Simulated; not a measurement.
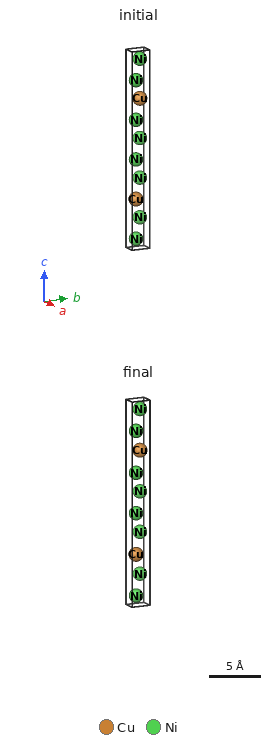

The structure of a crystal of CuNi4 (a generated structure, set up in P6_3/mmc) (coarse preliminary run) before (top) and after (bottom) a relaxation, at one scale.

A spheres-only model of the cell of the calculation, seen slightly off an axis.

The calculation used an electronic-structure code, DFT PBE, scalar-relativistic, plane waves, PAW. Set-up: plane-wave cutoff 420 eV; k-point mesh 6 × 6 × 1; occupations gaussian; smearing width 0.1 eV; collinear spin; cell and atoms relaxed; force threshold 0.04 eV/Å; at most 70 steps.

Q: Describe what moved and what it gained.

A: After 3 accepted moves (4 points after the start) the energy has fallen by 0.213 eV per cell of the calculation. The largest force component goes from 0.38 to 0.0052 eV/Å. Pressure: 9.40 GPa at the start and −0.08 GPa at the end. The SCF was repeated once at an unchanged geometry on a basis and grid sized afresh for the cell, which shifted the energy by 2.0 meV per cell of the calculation at most. The largest moves relative to the cell, 0.046 Å, are those of Ni atoms. Cu stays in place. The volume changes by +4.7 %, with a = b 2.479 → 2.493 Å (+0.6 %), c 19.906 → 20.595 Å (+3.5 %). Some distances before and after: Cu–Ni 2.452 → 2.550 Å, Ni–Ni 2.452 → 2.487 Å, Ni–Ni 2.479 → 2.493 Å, Cu–Cu 2.479 → 2.493 Å. The space group stays P6_3/mmc (No. 194). The run took 100 s on 1 thread of Arm Neoverse V1, on a shared host, peak memory 0.55 GiB.

Limits of the set-up: the k-point mesh may be coarse for a cell with partly filled bands.
